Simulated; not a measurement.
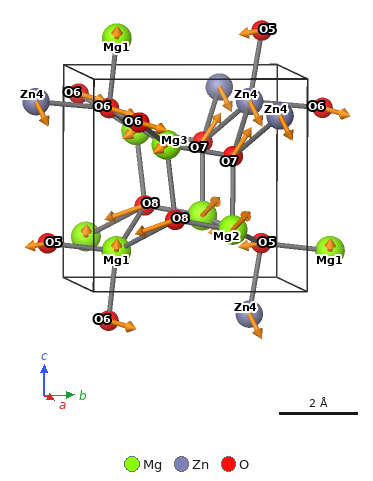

This is a relaxation of crystalline Mg3ZnO4 (a generated structure, set up in P1) (coarse preliminary run). The starting structure is drawn; orange arrows show the displacements (the part carried along by the change of the cell is left out), 3 times their true length.

The picture is a ball-and-stick view of the cell of the calculation, seen slightly off an axis.

All numbers below come from DFT PBE, scalar-relativistic, plane waves, PAW.

Input
```yaml
crystal:
  lattice:
    - [3.2582276204, -0.0129802619, 0.0064914406]
    - [-0.0078141429, 4.0929568032, 3.9804753951]
    - [0.0232830943, -3.9834644654, 3.8703969475]
  atoms:
    - { symbol: Mg, position: [0.4814067431, 0.1801882785, 0.1568399432] }
    - { symbol: Mg, position: [0.0690723399, 0.6408077184, 0.2952963824] }
    - { symbol: Mg, position: [-0.0119092329, 0.3418553915, 0.6906159087] }
    - { symbol: Zn, position: [0.4695952661, 0.8047613702, 0.8584499489] }
    - { symbol: O, position: [0.5043991317, 0.8555584518, 0.1946378084] }
    - { symbol: O, position: [0.4280128566, 0.1518718285, 0.8251369052] }
    - { symbol: O, position: [0.0033854484, 0.6507864603, 0.6373055755] }
    - { symbol: O, position: [0.056037447, 0.3741705008, 0.3417175277] }
basis:
  ecutwfc: 420
kpoints:
  mp_grid: { grid: [4, 4, 4] }
hamiltonian:
  xc: pbe
scf:
  occupations: { method: gaussian, width: 0.1 }
  lower_state_search: "off"
output:
  forces: true
  stress: true
  eigenvalues: true
relax:
  adjacent_minimum: "off"
  f_tol: 0.025
  max_steps: 60
  cell: { stress_tol: 0.25 }
```

Launched with:
```bash
dft run input.yaml --threads 1 --pin off --max-ram 2560MiB --backend cpu --events-out ev --progress --plain --runs-dir out
```

**What happened in the run?**

After 6 accepted moves (7 points after the start) the energy has fallen by 541 meV per atom. Largest force component: 10 eV/Å at the start, 0.014 eV/Å at the end. Pressure: 13.08 GPa at the start and 0.01 GPa at the end. The SCF was repeated once at an unchanged geometry on a basis and grid sized afresh for the cell, which shifted the energy by 0.2 meV per atom at most. O8 moves most relative to the cell: 0.39 Å along [−2 −2 −1]. By element the largest moves are O 0.39 Å, Mg 0.34 Å, Zn 0.25 Å. Cell: a 3.258 → 3.294 Å (+1.1 %), b 5.709 → 5.582 Å (−2.2 %), c 5.554 → 5.556 Å (0.0 %), α 91.6° → 90.4°, β 89.5° → 90.0°, γ 90.2° → 90.0°. Volume −1.1 %. Some distances before and after: Mg2–O8 1.552 → 2.013 Å, Mg1–O8 2.396 → 1.975 Å, Mg2–O5 2.296 → 1.964 Å, Zn4–O7 2.284 → 1.976 Å. Among the angles between lasting bonds that change: O5–Mg2–O8 133.5° → 113.5°, O5–Zn4–O7 131.9° → 112.6°, Mg1–O8–Mg1 94.4° → 113.0°. Within 0.06 Å the space group is P1 at the start and Amm2 at the end; at a tighter tolerance it can be lower.

Timing: the PBE cell relaxation behind this (8 atoms in its input) took 4 min (wall time) on one thread of Intel Xeon at 2.5 GHz (Skylake/Cascade Lake), with a peak memory of 0.43 GiB. The host was shared, so the time is rough. The program was a development build.
